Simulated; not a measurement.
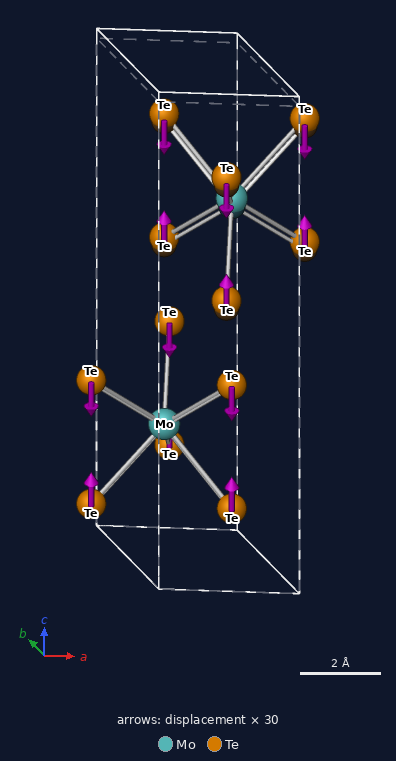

Solid Te2Mo (built on the 2H (MoS2) bulk type), drawn pale, and a changed version of it, drawn solid. The purple arrows show how the atoms are displaced (without the part that the change of the cell carries along), magnified 30 times. Besides, the cell is strained by +2.0 % along c and none across it (volume +2.0 %). The picture is a ball-and-stick view of the cell of the calculation, seen from a free direction.

These are results of DFT, HSE06, plane waves, PAW, not measurements. Set-up: plane-wave cutoff 420 eV; k-point mesh 6 × 6 × 2; occupations fixed; no spin polarisation.

Question: Describe the displacements and the computed response.

Answer: The Te atoms are displaced by 0.03 Å relative to the cell. No relaxation follows. The space group stays P6_3/mmc (No. 194). The energy falls by 2.2 meV per atom. Pressure: −1.6 GPa before, −1.9 GPa after. The principal stresses (compression positive) are −1.7 GPa along c and −2.0 GPa across it. The largest forces, 0.32 eV/Å, act on 4 Te atoms of the calculation's cell. The forces point along the displacements, not back (cosine 1.00).

Limits of the set-up: without a dispersion correction the spacing of layers or molecules that only dispersion holds together is unreliable.

Cost: of two timed runs behind this (HSE06 single point; inputs of 6 atoms), the shorter took 52 s of wall time and the longer 62 s, on one NVIDIA H100 GPU, with 2 threads of AMD EPYC 7R13 (Zen 3). The hosts were shared, and the program was a development build.
